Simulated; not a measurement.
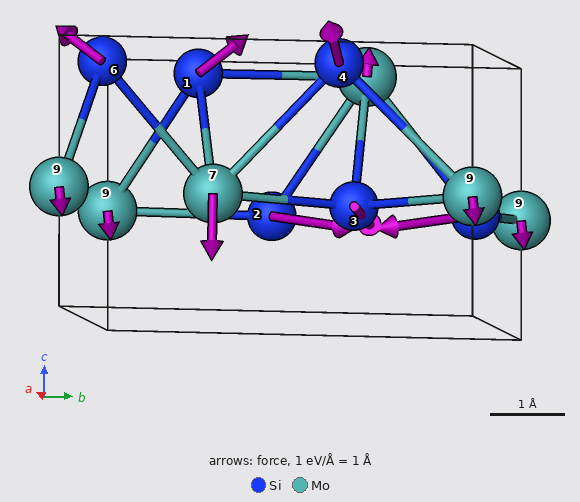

Starting geometry of solid Si₂Mo (built on the K2O-143 type type) with the computed forces as purple arrows. A ball-and-stick model of the cell of the calculation, reduced to other axes, seen from a free direction. Lengths and directions refer to the drawn axes.

These are results of DFT, PBEsol, plane waves, PAW, not measurements.

Input file:
```yaml
crystal:
  lattice:
    - [3.6848551, 0.0, 0.0]
    - [0.00070548, 6.12508584, 0.0]
    - [0.00036308, 3.05556338, 5.30855236]
  atoms:
    - { symbol: Si, position: [0.07334303, 0.3340227, 0.74130103] }
    - { symbol: Si, position: [0.57119917, 0.07257193, 0.59440623] }
    - { symbol: Si, position: [0.57095864, 0.59600048, 0.33432594] }
    - { symbol: Si, position: [0.07305652, 0.92759053, 0.33090086] }
    - { symbol: Si, position: [0.57122625, 0.33546717, 0.07119582] }
    - { symbol: Si, position: [0.0718878, 0.74327747, 0.9255868] }
    - { symbol: Mo, position: [0.54287647, 0.6677315, 0.6667953] }
    - { symbol: Mo, position: [0.07168622, 0.3347228, 0.33348289] }
    - { symbol: Mo, position: [0.55891991, 0.00121843, 5.111e-05] }
kpoints:
  mp_grid: { grid: [6, 4, 4] }
hamiltonian:
  xc: pbesol
scf:
  occupations: { method: fermi_dirac, width: 0.03 }
relax:
  f_tol: 0.01
  cell: {}
  max_steps: 120
output:
  write_density: true
  write_potential: true
  elf: true
  volumetric_format: npy
```

Launched with:
```bash
dft run input.yaml --threads 2 --pin off --max-ram 29491MiB --backend cpu --events-out ev --progress --plain --runs-dir out
```

Question: What follows when this structure is relaxed?

Answer: It isn't relaxed: the largest force vector, on Si atoms, is 1.49 eV/Å. The final displacements have little in common with the starting forces (cosine between the two patterns 0.19). After 8 accepted moves (10 points after the start) the energy has fallen by 415 meV per atom. Largest force component: 1.5 eV/Å at the start, 0.0019 eV/Å at the end. The pressure goes from 25.40 to 0.01 GPa. The SCF was repeated twice at an unchanged geometry on a basis and grid sized afresh for the cell, which shifted the energy by 2.5 meV per atom at most. The largest moves relative to the cell, 0.24 Å, are those of Si4 and Si6. Si4 goes along +a. By element the largest moves are Si 0.24 Å, Mo 0.08 Å. Cell: a 6.125 → 6.881 Å (+12.3 %), b 6.125 → 6.883 Å (+12.4 %), c 3.685 → 3.154 Å (−14.4 %). Volume +8.0 %. Some distances before and after: Si2–Si3 2.779 → 3.278 Å, Si2–Mo7 2.293 → 2.519 Å, Si2–Mo9 2.298 → 2.519 Å, Si1–Mo7 2.540 → 2.683 Å. Among the angles between lasting bonds that change: Mo8–Si2–Mo8 97.9° → 79.6°, Mo9–Si4–Mo9 89.9° → 71.9°, Mo7–Si4–Mo7 89.0° → 71.9°. The space group (tolerance 0.01 Å) goes from P1 (No. 1) to P-62m (No. 189). The run took 89 s on 2 threads of AMD EPYC 7R13 Processor (Zen 3) (shared host), peak memory 0.67 GiB.
